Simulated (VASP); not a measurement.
```xyz
2
Lattice="3.8135 0.0000 0.0000 0.0000 3.8135 0.0000 0.0000 0.0000 3.8135" Properties=species:S:1:pos:R:3 pbc="T T T"
Te    0.0000    0.0000    0.0000
Te    1.9067    1.9067    1.9067
```

Space group Im-3m.

Theory: Kohn-Sham DFT of a periodic cell, PBE, VASP PAW PBE potentials, recommended (VASP 6.6.1).

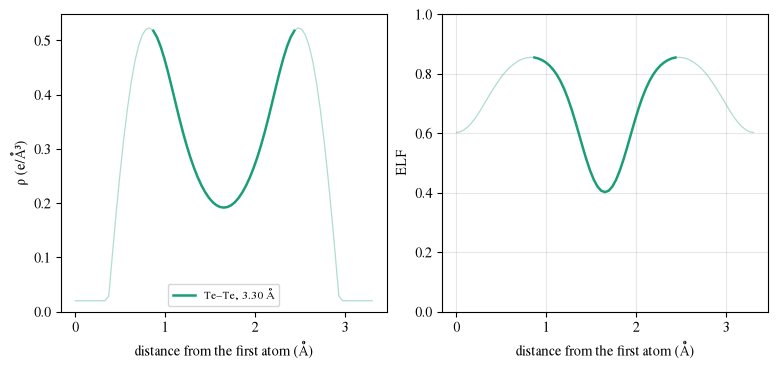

Te. Valence pseudo-density and electron localisation function along straight lines between neighbouring atoms. Thin, pale parts lie inside the atomic spheres.

Core electrons are frozen (PAW), and the valence fields are smoothed inside the atomic spheres.

Question: What can be read from the curves?

Answer: Te–Te (3.30 Å): ρ at the midpoint is about 0.19 e/Å³; the ELF is about 0.40 at the midpoint.

Cost: the PBE single point behind this took 13 s of wall time on one MPI rank of Intel Xeon Platinum 8559C (Emerald Rapids). The command was `mpirun -np 1 vasp_std > vasp.out`. The host was shared, so the time is rough.
